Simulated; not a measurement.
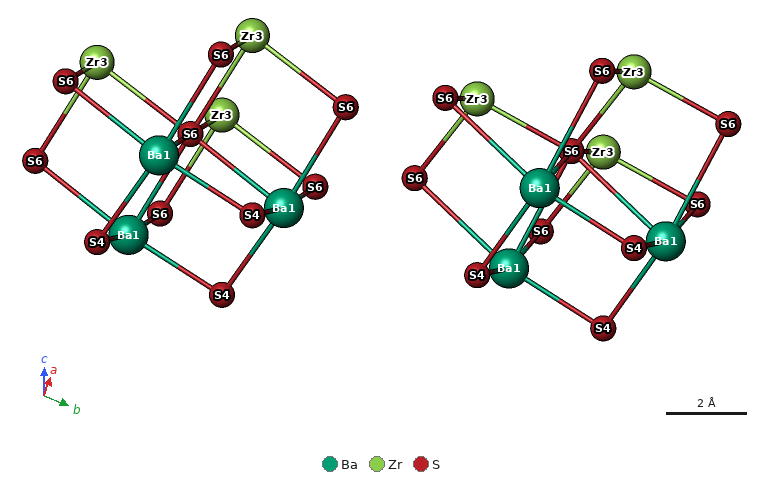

Two geometries of crystalline Ba₂ZrS₄ (built on the Bi2PbSe4-166 type type), drawn at one scale. One is the start of a relaxation, the other its converged end. A ball-and-stick model of the atoms within 4.2 Å of the atom that moves most (axes of the conventional cell (3 times the calculation's cell)), seen from a free direction. Lengths and directions refer to the drawn axes.

Computed with DFT, PBEsol, plane waves, PAW. Set-up: plane-wave cutoff 420 eV; k-point mesh 6 × 6 × 6; occupations fermi dirac; smearing width 0.03 eV; no spin polarisation; cell and atoms relaxed; force threshold 0.01 eV/Å; at most 120 steps.

> Which one is relaxed?

The right one is the relaxed one. The energy falls by 307 meV per atom in 6 accepted moves (7 points after the start). The largest force component goes from 3.3 to 0.0054 eV/Å. The pressure goes from −1.27 to −0.03 GPa. The SCF was repeated once at an unchanged geometry on a basis and grid sized afresh for the cell, which shifted the energy by less than 0.05 meV per atom at most. The largest moves relative to the cell, 0.42 Å, are those of S5 and S6. S6 goes along +c. Largest moves by element: S 0.42 Å, Ba 0.19 Å. Zr stays in place. The drawn cell changes as follows: a = b 4.132 → 4.173 Å (+1.0 %), c 40.106 → 36.937 Å (−7.9 %); the volume changes by −6.1 %. Among the contacts that change: Ba1–S6 3.041 → 3.365 Å, Zr3–S6 2.999 → 2.716 Å, Ba1–S4 2.807 → 2.827 Å. Among the angles between lasting bonds that change: Ba1–S6–Zr3 179.0° → 163.2°, Zr3–S6–Zr3 87.1° → 100.4°, S6–Ba1–S6 85.6° → 76.6°. The space group stays R-3m (No. 166). The run took 35 s on 2 threads of AMD EPYC 7R13 Processor (Zen 3) (shared host), peak memory 0.74 GiB.
